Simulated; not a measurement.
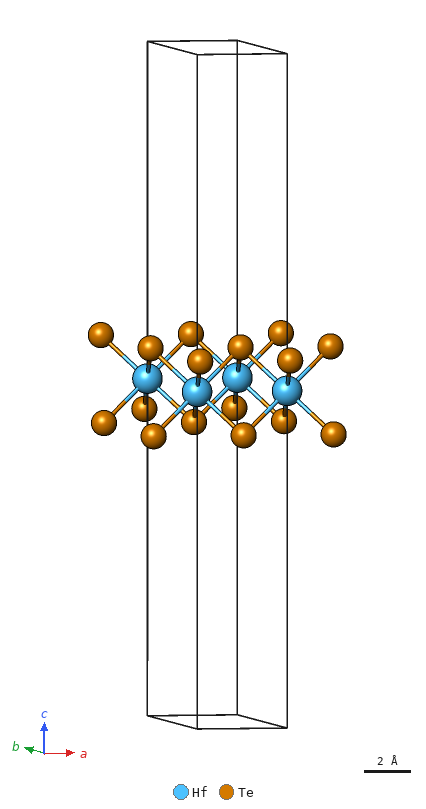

Drawn in the ball-and-stick manner and seen from the side at a slight tilt. The simulation cell is outlined; an atom on or near a face, edge or corner is repeated at each equivalent position. Bonded atoms from the next cells complete the picture.

```
CELL_PARAMETERS angstrom
3.98178 0.00000 0.00000
-1.99089 3.44832 0.00000
0.00000 0.00000 30.26071
ATOMIC_POSITIONS crystal
Hf 0.00000 0.00000 0.50000
Te 0.66667 0.33333 0.55845
Te 0.33333 0.66667 0.44155
```

Run with DFT LDA, scalar-relativistic, plane waves, PAW and these settings: plane-wave cutoff 420 eV, k-grid 12×12×1, Gaussian smearing of 0.1 eV, no spin polarisation.

**Give the Bader charge of each element.**

Hf +1.59 e; Te -0.80 e.

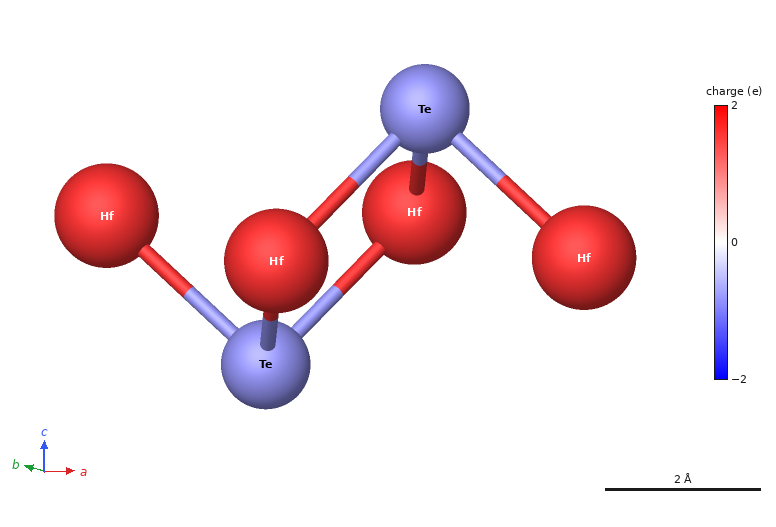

The atoms coloured by those charges.

The initial geometry was a structure type filled with these elements by a generator (whether the compound takes this form wasn't checked). Earlier steps of the study may have refined or changed the cell and positions. A calculation with the program used it as input.

The LDA single point behind this (3 atoms in its input) needed 2.2 min (wall time) on one thread of Arm Neoverse N1, with a peak memory of 0.71 GiB. The command was `dft run input.yaml --threads 1 --pin off --max-ram 2048MiB --backend cpu --events-out ev --progress --plain --runs-dir out`. The host was shared with other jobs. The program was a development build.
